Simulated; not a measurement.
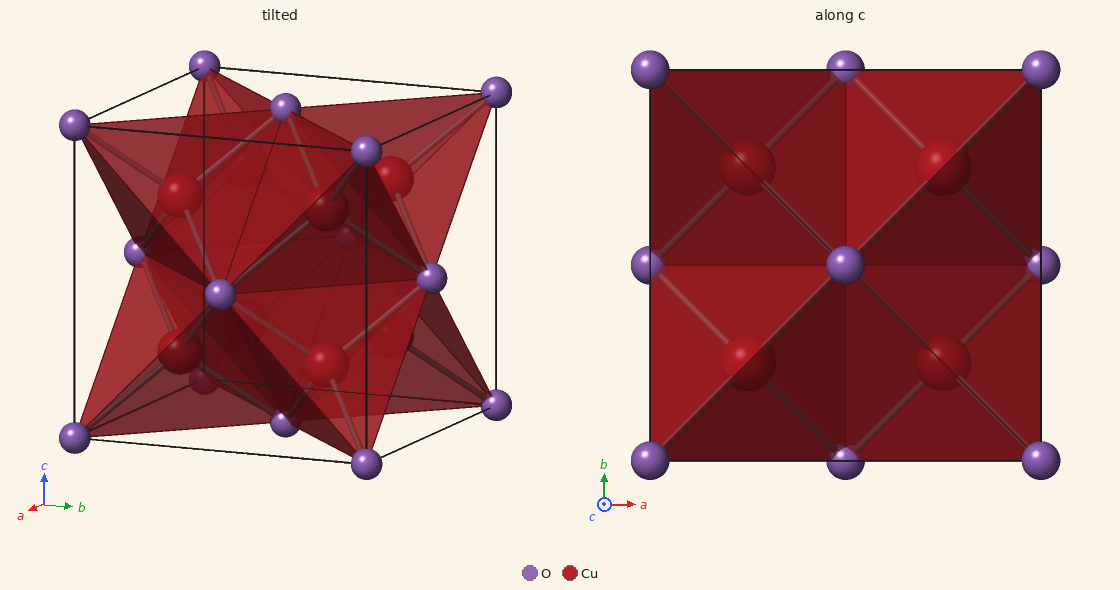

Crystal structure, polyhedral style, seen slightly off an axis and along the c axis. The edges of the conventional unit cell are marked.

Cu₂O, antifluorite, space group Fm-3m (No. 225), a = 5.093 Å, b = 5.093 Å, c = 5.093 Å, α = 90.00°, β = 90.00°, γ = 90.00°. Its origin is a structure type filled with these elements by a generator (whether the compound takes this form wasn't checked). Earlier steps of the study, as a rule a relaxation of our own, may have changed the cell and positions, so they can lie some per cent off the listed ones. A calculation with the program used it as input.

This one geometry was computed with an electronic-structure code (DFT, plane waves, PAW) at three levels of theory: PBE, r2SCAN and LDA. It was relaxed beforehand with r2SCAN.

Which level gives the highest pressure at this volume, and what does that say about its equilibrium volume?

Highest: PBE (5.9 GPa), which points to the largest equilibrium volume. Lowest, with the smallest volume: LDA (-8.1 GPa). Levels within 0.5 GPa of each other can't be told apart.

How does the band gap change with the level of theory?

All levels give a metal.

Collect the results in a table.

| level | cutoff (eV) | k-mesh of the run's cell | gap (eV) | pressure (GPa) |
| --- | --- | --- | --- | --- |
| PBE | 420 | 8×8×8 | metal | 5.9 |
| r2SCAN | 500 | 8×8×8 | metal | 0.0 |
| LDA | 420 | 8×8×8 | metal | -8.1 |

Gaps are taken on the k-mesh, the band path or extra points of each run.

Wall times with 3 atoms in the input: LDA single point, 1.7 s; PBE band structure, 1.9 s; r2SCAN single point, 3.5 s. They ran on 2 threads of Arm Neoverse V1. Launch command: `dft run input.yaml --threads 2 --pin off --max-ram 2211MiB --backend cpu --events-out ev --progress --plain --runs-dir out`. Each time covers all that its run computed. The hosts were shared, so the times are rough. The program was a development build.
